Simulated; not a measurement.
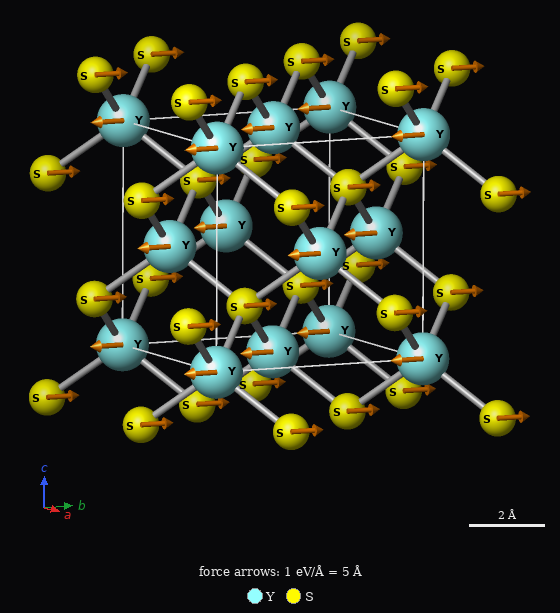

A changed version of a crystal of YS (built on the zincblende type), with the computed forces as orange arrows. Besides, the cell is strained by +1.0 % along [1 0 1], −1.0 % along [1 0 −1], none along the third axis (volume 0.0 %). Style: ball-and-stick. Shown: the conventional cell (4 times the calculation's cell), slightly off an axis. Lengths and directions refer to the drawn axes.

Method: DFT r2SCAN, scalar-relativistic, plane waves, PAW. (plane-wave cutoff 500 eV; k-point mesh 10 × 10 × 10; occupations gaussian; smearing width 0.05 eV; no spin polarisation)

Question: Describe the distortion and the response.

Answer: The atoms keep their fractional coordinates. No relaxation follows. It costs 1.8 meV per atom. Pressure: 0.0 GPa before, 0.0 GPa after. The principal stresses (compression positive) are 1.0 GPa along [1 0 −1], −1.0 GPa along [1 0 1], none along the third axis. The largest forces, 0.19 eV/Å, act on Y and S; on the S atom it points along +b. It is metallic before and after. Some distances before and after: S–Y 2.646 → 2.629 to 2.664 Å. The space group (tolerance 0.01 Å) goes from F-43m (No. 216) to Imm2 (No. 44).

Of two timed runs behind this (r2SCAN single point; inputs of 2 atoms), the shorter took 4.6 s of wall time and the longer 15 s, on 2 threads of Arm Neoverse V2. Launch command: `dft run input.yaml --threads 2 --pin off --max-ram 2662MiB --backend cpu --events-out ev --progress --plain --runs-dir out`. The hosts were shared, so the times are rough. The program was a development build.
